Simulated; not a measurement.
System: LaSi2Ru2.

Input file:

```
crystal:
  lattice:
    - [-2.1426137583, 2.1426137583, 5.0847529352]
    - [2.1426137583, -2.1426137583, 5.0847529352]
    - [2.1426137583, 2.1426137583, -5.0847529352]
  atoms:
    - { symbol: La, position: [0.0, 0.0, 0.0] }
    - { symbol: Ru, position: [0.75, 0.25, 0.5] }
    - { symbol: Ru, position: [0.25, 0.75, 0.5] }
    - { symbol: Si, position: [0.3593018849, 0.3593018849, 0.0] }
    - { symbol: Si, position: [0.6406981151, 0.6406981151, 0.0] }
basis:
  ecutwfc: 420
  ecutrho_ratio: 4
kpoints:
  mp_grid: { grid: [10, 10, 10] }
hamiltonian:
  xc: pbe
scf:
  occupations: { method: gaussian, width: 0.05 }
output:
  forces: true
  stress: true
  eigenvalues: true
  populations: true
  write_density: true
  write_potential: true
  elf: true
  volumetric_format: npy
magnetization:
  noncollinear: true
  spin_orbit: true
relax:
  f_tol: 0.01
  max_steps: 40
  cell: { stress_tol: 0.1, fix: [volume] }
```

Command:

```sh
dft run input.yaml --threads 4 --pin off --max-ram 8192MiB --backend cpu --events-out ev --progress --plain --runs-dir out
```

Below, planes, directions and counts refer to the conventional cell (a = 4.28 Å, b = 4.28 Å, c = 10.22 Å, α = 90.00°, β = 90.00°, γ = 90.00°).

The fields are those of the run's last geometry, not of the input's.

Space group I4/mmm; started from the ThCr2Si2 prototype; changed on purpose from its base cell (volume × 1.040); computed pressure about −4 GPa in this cell.

All numbers below come from an electronic-structure code, DFT PBE, spin-orbit coupling, plane waves, PAW.

**What will maps of the valence pseudo-density and electron localisation function show?**

Si–Ru (2.40 Å): ρ is about 0.56 e/Å³ halfway; the ELF peaks at about 0.70 in the valence shell of Si, 0.9 Å from its nucleus, and is about 0.45 at the midpoint.
La–Ru (3.33 Å): ρ at the midpoint is about 0.15 e/Å³; the ELF is about 0.15 at the midpoint: no shared electron pair shows on this line.
La–Si (3.65 Å): the density is about 0.11 e/Å³ at the midpoint; the ELF peaks at about 0.50 in the valence shell of Si, 1.0 Å from its nucleus, and drops to about 0.05 between the two atoms; no shared electron pair shows on this line.

**Metal or insulator at this level of theory?**

It has no gap at the Fermi level at this level of theory.

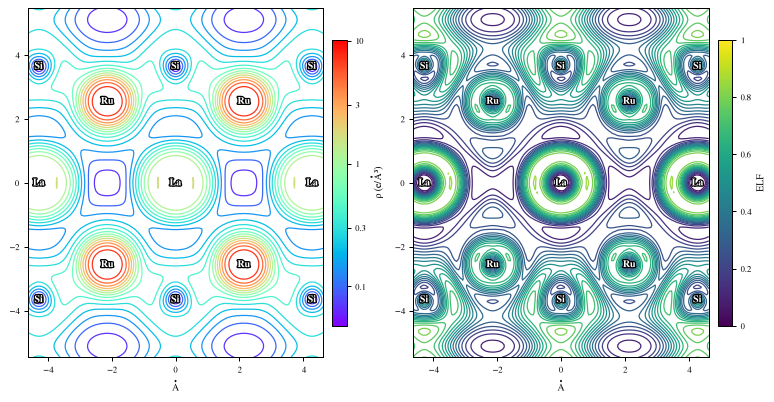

Computed valence pseudo-density and electron localisation function on the (010) plane of the conventional cell, in this order. 

Core electrons are frozen (PAW), and the valence fields are smoothed inside the atomic spheres.

Cost: the PBE fixed-volume relaxation with spin-orbit coupling behind this (5 atoms in its input) needed 4.5 min of wall time on 4 threads of Arm Neoverse N1, with a peak memory of 1.4 GiB. The host was shared with other jobs. The program was a development build.
